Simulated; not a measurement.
System: tetragonally strained zincblende GaAs, space group I-4m2, 2 atoms in the primitive cell, relaxed with r2SCAN, then under +1 % epitaxial xy strain; a = 4.047 Å, c = 5.618 Å (tetragonal axes). Run without spin-orbit coupling: r2SCAN, built-in PAW set, 8×8×8 k mesh, 500 eV cutoff, fixed occupations. Run with it: r2SCAN, built-in PAW set, 8×8×8 k mesh, 500 eV cutoff, Fermi-Dirac smearing of 0.02 eV. Neither carries moments.

Without spin-orbit coupling the direct gap is 0.80 eV at Γ.

**What does spin-orbit coupling change near the gap?**

The vertical gap goes from 0.80 to 0.72 eV at Γ. The smallest gap over all k points computed narrows from 0.80 eV (valence top at Γ, conduction bottom at Γ) to 0.72 eV.

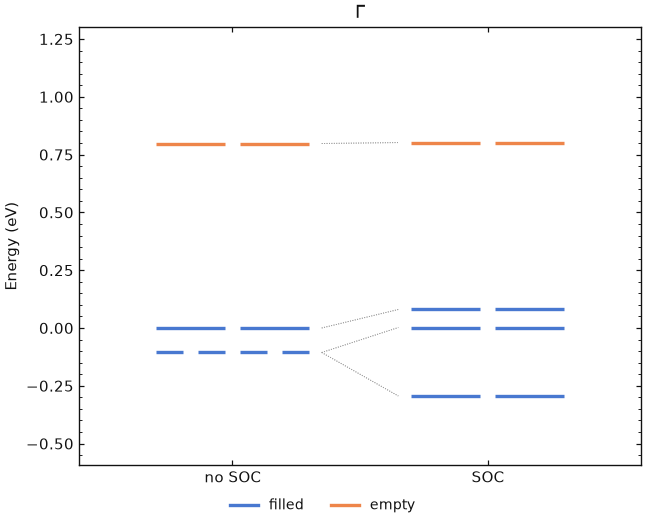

Levels at Γ, each bar one state with spin counted. Zero is the valence top without spin-orbit coupling, and the two sets are aligned on the mean of the six top valence states at Γ.

The PAW data sets were made with another functional. LDA, GGA and most meta-GGA functionals understate gaps.

Cost: of two timed runs behind this (inputs of 2 atoms), the shorter took 4.4 s of wall time and the longer 6.7 s, on 2 threads of AMD EPYC 7R13 (Zen 3), plus one NVIDIA H100 GPU for one of the runs. Of these: r2SCAN single point, 4.4 s on 2 threads. The hosts were shared with other jobs. The program was a development build.
